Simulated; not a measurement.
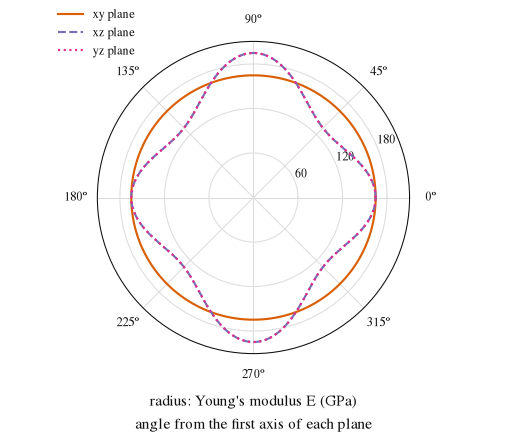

The picture above shows the Young's modulus as a function of direction in the xy, xz and yz planes.

Calculation: elastic stress-strain coefficients at zero temperature from small strains of the given cell, Voigt order xx yy zz yz xz xy, Cartesian axes of the cell vectors; plane waves with PAW datasets, Γ-centred k mesh. Level: PBE, no spin polarisation.

Question: For which of these solids was it computed?
A. Al, P6_3/mmc (No. 194), 16.6 Å³/atom, ions relaxed
B. Si, P6_3/mmc (No. 194), 20.4 Å³/atom, ions relaxed
C. ZnS, F-43m (No. 216), 20.2 Å³/atom, ions relaxed

Answer: B, Si: E along x, y, z: 165, 165, 195 GPa. The others give: Al, E along x, y, z: 84.4, 84.4, 102 GPa; ZnS, E along x, y, z: 56.1, 56.1, 56.1 GPa.

For Al, limits of the calculation: metal sensitive to the k mesh.

For Si, limits of the calculation: a crossing between the sampled k points may be missed.

Timing: 3 timed runs behind this (PBE elastic-constant; inputs of 2 to 4 atoms) took 60 s to 6.2 min of wall time each, on one thread of Intel Xeon at 2.5 GHz (Skylake/Cascade Lake) or Intel Xeon at 2.7 GHz. The hosts were shared with other jobs. The program was a development build.
